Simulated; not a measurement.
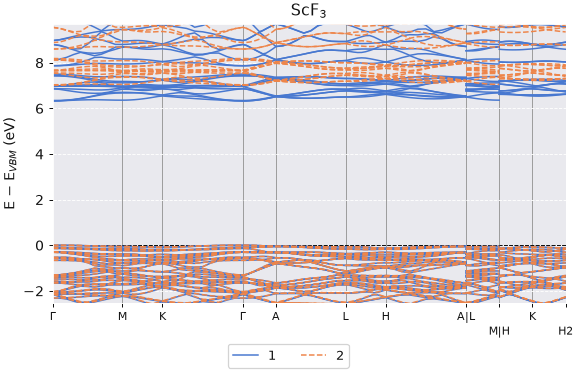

Band structures of ScF3, space group P-31c, 16 atoms in the cell, by two methods on the same cell. Each is counted from its own valence-band top.

> Which curve is which? The methods: PBE, r2SCAN.

1 is PBE; 2 is r2SCAN. PBE gives a gap of 6.33 eV along the path and r2SCAN gives a gap of 7.02 eV along the path.

Settings. PBE: DFT PBE, scalar-relativistic, plane waves, PAW, no spin polarisation, 6×6×4 k mesh, 420 eV cutoff, Gaussian smearing of 0.02 eV. r2SCAN: DFT r2SCAN, scalar-relativistic, plane waves, PAW, no spin polarisation, 6×6×4 k mesh, 500 eV cutoff.

The structure is an invented one, so it need not be a known or stable phase.

Wall times with 16 atoms in the input: PBE single point, 2.8 min; r2SCAN single point, 4.7 min. They ran on one thread of Arm Neoverse V2. Each time covers all that its run computed. The hosts were shared, and the program was a development build.
